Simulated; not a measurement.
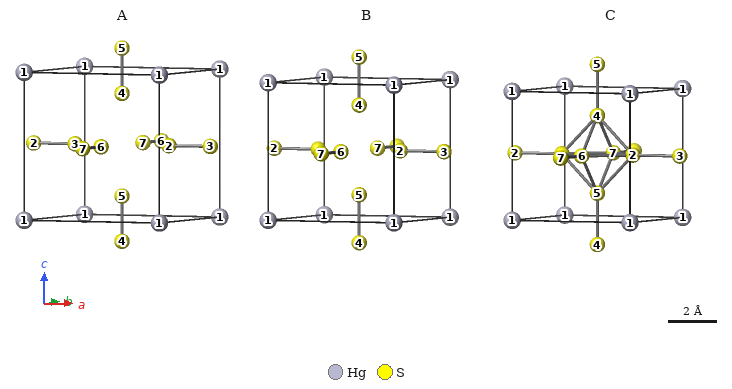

3 geometries from one relaxation of solid HgS₆ (a generated structure, set up in Pm-3m) (coarse preliminary run), in shuffled order. Style: ball-and-stick. Shown: the cell of the calculation, from a free direction.

These are results of DFT PBE, scalar-relativistic, plane waves, PAW, not measurements. Set-up: plane-wave cutoff 420 eV; k-point mesh 4 × 4 × 4; occupations gaussian; smearing width 0.1 eV; no spin polarisation; cell and atoms relaxed; force threshold 0.04 eV/Å; at most 70 steps.

Order the frames from highest to lowest energy.

Answer. C, B, A. They are steps 0, 2, 9, at +4.778 eV per cell of the calculation, +0.911 eV per cell of the calculation relative to the last. Over 7 accepted moves (9 points after the start) the energy falls by 4.778 eV per cell of the calculation. Largest force component: 4.2 eV/Å at the start, 0.018 eV/Å at the end. Pressure: 15.30 GPa at the start and 0.08 GPa at the end. At 2 points the geometry stayed and the basis and grid were re-selected for the new cell (energy shift of 56.8 meV per cell of the calculation at most each time). The largest moves relative to the cell, 0.29 Å, are those of S2, S3, S4, S5, S6 and S7. S2 goes along +a. Hg stays in place. The volume changes by +51.2 %, with a = b = c 5.481 → 6.291 Å (+14.8 %). Among the contacts that change: S2–S4 2.334 → 3.087 Å, S2–S3 2.180 → 1.926 Å. Near contacts open: S2–S4 (2.33 → 3.09 Å), S2–S5 (2.33 → 3.09 Å), S2–S6 (2.33 → 3.09 Å), S2–S7 (2.33 → 3.09 Å). The space group stays Pm-3m (No. 221). The run took 40 s on 1 thread of Arm Neoverse V2 (shared host), peak memory 0.46 GiB.
